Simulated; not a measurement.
## Band-structure calculation of SnS$_{2}$

System: SnS$_{2}$ (P-3m1, 3 atoms in the cell).
Method: DFT, r2SCAN, plane waves, PAW, no spin polarisation.

The structure was built on a prototype by a generator. The geometry comes from this level: r2scan-rvv10 (a point of a series of strains). It belongs to a series of runs on one base structure; here: hydrostatic strain -5.4%.

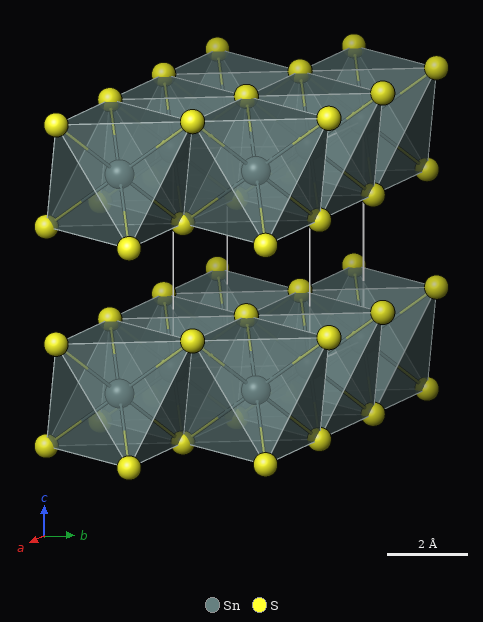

Fig. 1: The input geometry (polyhedral view of the cell of the calculation, repeated 2 × 1 × 1, seen slightly off an axis; polyhedra are completed across the faces of the cell).

Input file:
```yaml
crystal:
  lattice:
    - [3.4645383502, 0.0, 0.0]
    - [-1.7322691751, 3.0003782237, 0.0]
    - [0.0, 0.0, 5.6422294266]
  atoms:
    - { symbol: Sn, position: [0.0, 0.0, 0.0] }
    - { symbol: S, position: [0.3333333333, 0.6666666667, 0.2678740402] }
    - { symbol: S, position: [0.6666666667, 0.3333333333, 0.7321259598] }
kpoints:
  mp_grid: { grid: [12, 12, 4] }
  band_path:
    path:
      - [0.0, 0.0, 0.0]
      - [0.5, 0.0, 0.0]
      - [0.3333333333, 0.3333333333, 0.0]
      - [0.0, 0.0, 0.5]
      - [0.5, 0.0, 0.5]
      - [0.3333333333, 0.3333333333, 0.5]
      - [0.0, -0.5, 0.25]
      - [0.0, 0.130208, -0.169271]
      - [0.0, 0.445313, 0.34375]
    npoints: 1
hamiltonian:
  xc: r2scan
scf:
  occupations: { method: fixed }
  n_extra_bands: 4
output:
  forces: true
  stress: true
  eigenvalues: true
```

Run on 4 threads of Arm Neoverse V2, 24 GiB of memory available, shared host.

Run as:
```bash
dft run input.yaml --threads 4 --pin off --max-ram 3686MiB --backend cpu --events-out ev --progress --plain --runs-dir out
```

Output:
```
scf.n_extra_bands = 4 over 13 filled bands (N_el = 26.0): the run solves 17 bands
Engine: dft, aarch64-unknown-linux-gnu
Pseudopotentials: kind: paw
Pseudopotential: Sn, paw, valence charge 14, recommended cutoff 500 eV (meta_gga), Sn.paw
Pseudopotential: S, paw, valence charge 6, recommended cutoff 500 eV (meta_gga), S.paw
Functional definition: r2SCAN
  parameter k0 = 0.174
  parameter k1 = 0.065
  parameter a1 = 4.9479
  exchange = r2scan_x(k0 = k0, k1 = k1, a1 = a1)
  correlation = r2scan_c
Crystal: 3 atoms, lattice volume = 58.651 Å³
Basis set: ecut = 500 eV, 1509 PW (Γ), exchange–correlation on 108×108×180 points (64 copies of the dense FFT grid, shifted against one another)
Bands: 17, of which v1, the nominal top of the filled ones, is band 13 counted from 1 (12 counted from 0)
Symmetry: 12 space group operations
Space group: P-3m1 (ITA 164), of the structure as read, at distance tolerance 3.9e-5 Å
k-points: 69 of 576
Non-local potential: Sn, projectors of the file, l = 0: 2, l = 1: 2, l = 2: 2, l = 3: 2
Non-local potential: S, projectors of the file, l = 0: 2, l = 1: 2, l = 2: 2
PAW form: soft (Blöchl's): semilocal exchange-correlation on the pseudo side does not see the compensation charge
PAW frozen core: Sn, regenerated for the run's functional (the file was generated under x = pbe(κ = 0.804, μ = 0.2195149727645171), c = pbe(β = 0.06672455060314922))
PAW frozen core: S, regenerated for the run's functional (the file was generated under x = pbe(κ = 0.804, μ = 0.2195149727645171), c = pbe(β = 0.06672455060314922))
PAW one-centre angular grid: Sn, 590 points (default); XC on 249 of its mesh's 2787 points in the sphere
PAW one-centre angular grid: S, 302 points (default); XC on 160 Gauss nodes
Initial density: superposition of atomic densities (neutral atoms: chi_scale 0, normalization atom), corrected by the library's trained network
Initial wavefunctions: pseudopotential atomic-orbital guess
Functional: x = r2scan, c = r2scan; τ floored in thin density (d = 2e-4 eV/Å³)
SCF iter   1: F=—  HF=-7851.301718 eV  |F-HF|=—  |Δ(HF+E_count)|=         —  Δρ=6.59e-3  dr2=1.31e-2  dr2_τ=2.47e-2  ethr=1.77e-3  ⟨swp⟩=4.7  Hψ=5540  notcnv=0  defer=127
preconditioner: auto → Resta (q_TF=auto, 2.382 Å⁻¹)  ε∞=3.0  [insulator: Δε(μ)=1.748 eV  Ē_g=17.320 eV  n_scr=22 (ndim 8)  ℏωp=24.7 eV  f_vac=0.005  ε∞_Penn≈3.0]
SCF iter   2: F=—  HF=-7851.344174 eV  |F-HF|=—  |Δ(HF+E_count)|=   4.25e-2  Δρ=3.58e-3  dr2=4.83e-3  dr2_τ=7.88e-5  ethr=5.06e-5  ⟨swp⟩=2.0  Hψ=2756  notcnv=0  defer=132
SCF iter   3: F=—  HF=-7851.344215 eV  |F-HF|=—  |Δ(HF+E_count)|=   4.14e-5  Δρ=9.97e-4  dr2=5.03e-4  dr2_τ=2.78e-5  ethr=1.86e-5  ⟨swp⟩=3.0  Hψ=2212  notcnv=0  defer=135
SCF iter   4: F=—  HF=-7851.343997 eV  |F-HF|=—  |Δ(HF+E_count)|=   2.18e-4  Δρ=2.12e-4  dr2=1.92e-5  dr2_τ=1.68e-6  ethr=1.94e-6  ⟨swp⟩=2.0  Hψ=2211  notcnv=0  defer=135
SCF iter   5: F=—  HF=-7851.343994 eV  |F-HF|=—  |Δ(HF+E_count)|=   2.89e-6  Δρ=5.52e-5  dr2=1.76e-6  dr2_τ=4.38e-8  ethr=7.38e-8  ⟨swp⟩=2.0  Hψ=1999  notcnv=0  defer=13
SCF iter   6: F=-7851.343994 eV  HF=-7851.343994 eV  |F-HF|=2.79e-9  |Δ(HF+E_count)|=   6.57e-7  Δρ=1.08e-5  dr2=8.54e-8  dr2_τ=4.55e-9  ethr=3.85e-10  ⟨swp⟩=6.9  Hψ=7543  notcnv=0
SCF 1 converged in 6 iterations: F = -7851.343994 eV  dr2 = 8.54e-8
  greatest PAW one-centre occupation: 0.993 electrons in one spin orbital (limit 2), on the Sn atom at site 0 (counted from 0), in its partial waves of l = 2
NSCF: frozen V_eff on 9 k-points
SCF converged after 6 iterations
Free energy (F): -7851.343994 eV
Harris-Foulkes:  -7851.343994 eV  (|F-HF|=2.79e-9)
Internal energy: -7851.343994 eV  (E = F + TS)
E sigma→0 (E₀):  -7851.343994 eV
Fermi energy:    8.511063 eV
--- Per-component energies (eV) ---
  E_band       = -86.015223
  E_kinetic    = 405.884731
  E_local      = -1383.611215  (includes V_loc(G=0)·N_el)
  E_nonlocal   = 26.877225
  E_hartree    = 764.458424
  E_xc         = -558.196133
  E_vxc        = -293.513495  (∫ρ·V_xc dr)
  E_paw        = -5385.941490  (= ΣΔE_a)
  E_vpaw       = -385.614020  (= ΣTr[D̂ρ^β])
  E_aug_tail   = 0.000002  (compensation charges beyond the density's cutoff)
  E_vtau       = 15.038387  (kinetic-family band-sum trace: ∫τ·v_τ [+ j·A + Jᵃ·Aᵃ] dr)
  E_ewald      = -1721.331325
  E_core_change = 0.515786  (= ΣΔE_core)
  E_smearing   = -0.000000  (= −TS)
  E_closure    = -0.000000  (closes the sum)
  Σ components = -7851.343994   (vs F -7851.343994, Δ=0.00e0)
--- Forces (eV/Å), atoms counted from 1 ---
  atom   1  Sn     0.00000000     0.00000000     0.00000000
  atom   2  S      0.00000000     0.00000000    -0.04631668
  atom   3  S      0.00000000     0.00000000     0.04631668
  max |Σ_I F_I| component: 0.00e0 eV/Å
--- Stress (GPa, compression-positive) ---
       15.076416       0.000000       0.000000
        0.000000      15.076416       0.000000
        0.000000       0.000000       6.873851
  P = ⅓ Tr σ = 12.3422 GPa (123.422 kbar)
--- Band table (eV; the first three rows and the last of 69) ---
  k-point 0: bands = ["-13.3708", "-13.3708", "-13.2819", "-13.2425", "-13.2425", "-6.8515", "-4.3774", "1.6699", "7.9743", "7.9743", "8.1856", "8.1856", "8.3662", "11.6461", "13.0595", "14.8741", "14.8741"]
  k-point 1: bands = ["-13.3708", "-13.3708", "-13.2816", "-13.2426", "-13.2426", "-6.7109", "-4.7180", "2.4408", "7.0263", "7.8560", "7.8560", "8.3464", "8.3464", "12.5072", "13.1620", "14.6451", "14.6451"]
  k-point 2: bands = ["-13.3707", "-13.3707", "-13.2813", "-13.2426", "-13.2426", "-6.5234", "-5.0818", "3.6813", "5.4447", "7.7895", "7.7895", "8.4567", "8.4567", "13.1245", "13.2636", "14.4381", "14.4381"]
  k-point 68: bands = ["-13.4040", "-13.4040", "-13.2578", "-13.2578", "-13.1949", "-3.6368", "-3.6368", "0.9716", "3.5600", "3.5600", "4.0319", "7.9693", "7.9693", "12.1730", "13.7199", "13.7199", "15.7243"]
```

File bands.tsv:
```
# k_distance	band_0	band_1	band_2	band_3	band_4	band_5	band_6	band_7	band_8	band_9	band_10	band_11	band_12	band_13	band_14	band_15	band_16
# fermi_ev = 8.511063
# lock_threshold_ev = 1e-6
# [0, 0, 0] at k_distance = 0.000000
# [0.5, 0, 0] at k_distance = 1.047066
# [0.3333333333, 0.3333333333, 0] at k_distance = 1.651589
# [0, 0, 0.5] at k_distance = 2.982687
# [0.5, 0, 0.5] at k_distance = 4.029752
# [0.3333333333, 0.3333333333, 0.5] at k_distance = 4.634276
# [0, -0.5, 0.25] at k_distance = 6.831624
# [0, 0.130208, -0.169271] at k_distance = 8.231519
# [0, 0.445313, 0.34375] at k_distance = 9.104338
# levels_relative_to = fermi_ev
# free_energy_ev = -7851.343994
# largest_residual_norms_ev = 2.497e-4 2.825e-4 2.924e-4 1.016e-3 1.041e-3 1.772e-3 1.171e-3 2.031e-3 5.534e-4 1.524e-3 2.079e-3 1.339e-3 1.692e-3 1.122e-3 1.426e-3 1.666e-3 1.908e-3
0.000000	-21.881824	-21.881824	-21.792928	-21.753606	-21.753606	-15.362584	-12.888429	-6.841125	-0.536739	-0.536739	-0.325449	-0.325449	-0.144891	3.135048	4.548427	6.363073	6.363073
1.047066	-22.014294	-21.829319	-21.811438	-21.712250	-21.699725	-12.961641	-12.049195	-7.326195	-5.125120	-3.749834	-2.825139	-1.811665	-0.300718	2.333076	4.926447	5.766215	6.338926
1.651589	-21.914482	-21.914482	-21.768730	-21.768730	-21.706449	-12.190209	-12.190209	-7.709466	-4.034685	-4.034685	-3.846341	-2.277053	-2.277053	1.835870	7.395276	7.395276	8.882536
2.982687	-21.881811	-21.881811	-21.792346	-21.753674	-21.753674	-15.034469	-13.592826	-4.829750	-3.066372	-0.721550	-0.721550	-0.054400	-0.054400	4.613424	4.752576	5.927059	5.927059
4.029752	-22.015251	-21.829763	-21.811596	-21.712264	-21.699179	-12.759892	-12.189838	-7.680020	-5.889916	-2.508082	-2.191350	-1.156309	-0.944544	1.822147	4.611547	5.610331	6.448685
4.634276	-21.915088	-21.915088	-21.768834	-21.768834	-21.705986	-12.147841	-12.147841	-7.539429	-4.951079	-4.951079	-4.479134	-0.541782	-0.541782	3.661978	5.208867	5.208867	7.213193
6.831624	-22.014772	-21.829542	-21.811517	-21.712257	-21.699452	-12.872701	-12.106989	-7.523404	-5.548756	-3.106929	-2.686856	-1.212918	-0.610795	1.821922	4.870847	6.451529	6.528671
8.231519	-21.898708	-21.863691	-21.780364	-21.767755	-21.754398	-15.063437	-12.869931	-6.333519	-2.153830	-1.484958	-1.263335	-0.301220	0.017145	4.123348	5.371016	6.148786	6.401980
9.104338	-22.010738	-21.827980	-21.811802	-21.715357	-21.702025	-12.960763	-12.146806	-7.564251	-5.517197	-2.545064	-2.543504	-1.278389	-0.789818	1.631528	5.036391	6.130378	6.644778
```

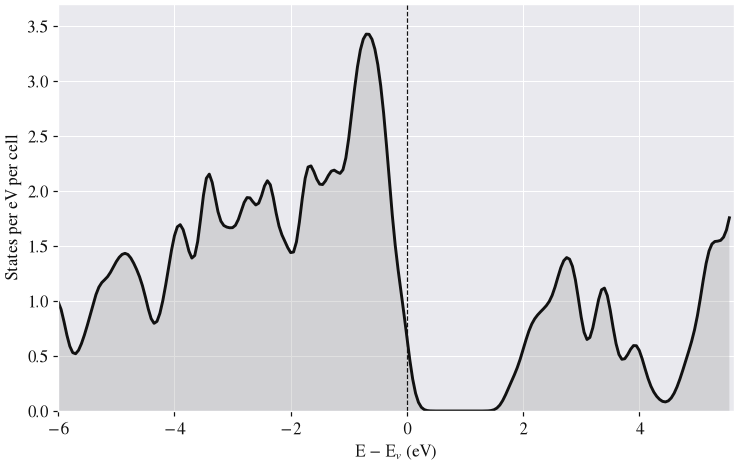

Fig. 2: Density of states (the curve is built from the levels of the k mesh with Gaussians 0.3 eV wide, which also blur the band edges), with energies from the valence-band top. There is a gap of 1.77 eV on the k-point mesh. Small ripples come from the finite k-point mesh.

Summary:

| quantity | value |
| --- | --- |
| outcome | converged |
| space group (tolerance 0.01 Å) | P-3m1 (164) |
| electrons treated | 26 |
| free energy | −7851.3440 eV |
| Fermi energy | 8.511 eV |
| gap on the k-point mesh | 1.77 eV |
| pressure | 12.34 GPa |
| largest force (length of the vector) | 0.046 eV/Å |
| wall time | 2.9 s (CPU time 11 s) |
| peak memory | 0.52 GiB |
